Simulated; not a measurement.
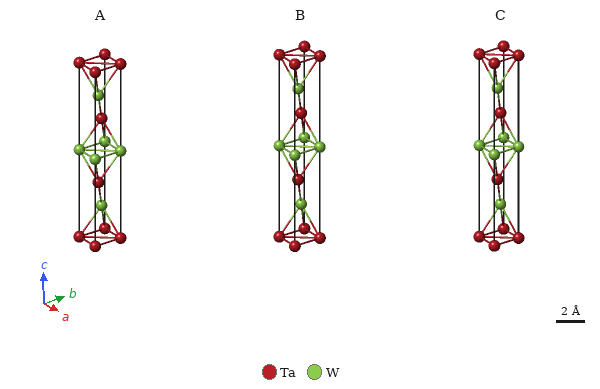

3 geometries from one relaxation of solid TaW (built on the CuPt (L1_1)_166 type) (coarse preliminary run), in shuffled order. A ball-and-stick model of the conventional cell (3 times the calculation's cell), seen slightly off an axis. Lengths and directions refer to the drawn axes.

Case: CuPt (L1_1) type (R-3m, No. 166).

Method: DFT PBE, scalar-relativistic, plane waves, PAW. Settings: plane-wave cutoff 420 eV; k-point mesh 6 × 6 × 6; occupations gaussian; smearing width 0.1 eV; no spin polarisation; cell and atoms relaxed; force threshold 0.04 eV/Å; at most 70 steps.

Q: Put them in the order of the run, from the start to the converged end.

A: C, B, A. They are steps 0, 2, 6, at +0.194 eV per cell of the calculation, +69.7 meV per cell of the calculation relative to the last. The energy falls by 0.194 eV per cell of the calculation in 5 accepted moves (6 points after the start). All forces vanish by symmetry, so only the cell relaxes. Pressure: 13.67 GPa at the start and 0.04 GPa at the end. At 1 point the geometry stayed and the basis and grid were re-selected for the new cell (energy shift of 1.3 meV per cell of the calculation at most each time). No atom moves by more than 0.005 Å relative to the cell. Cell: a = b 2.887 → 3.039 Å (+5.3 %), c 13.795 → 13.152 Å (−4.7 %). Volume +5.6 %. Near-neighbour distances that change, for instance: W–W 2.887 → 3.039 Å, Ta–Ta 2.887 → 3.039 Å, Ta–W 2.840 → 2.808 Å. The space group stays R-3m (No. 166). Cost: 13 s on 1 thread of Intel(R) Xeon(R) Platinum 8259CL CPU @ 2.50GHz (Skylake/Cascade Lake), with other jobs on the host, peak memory 0.38 GiB.
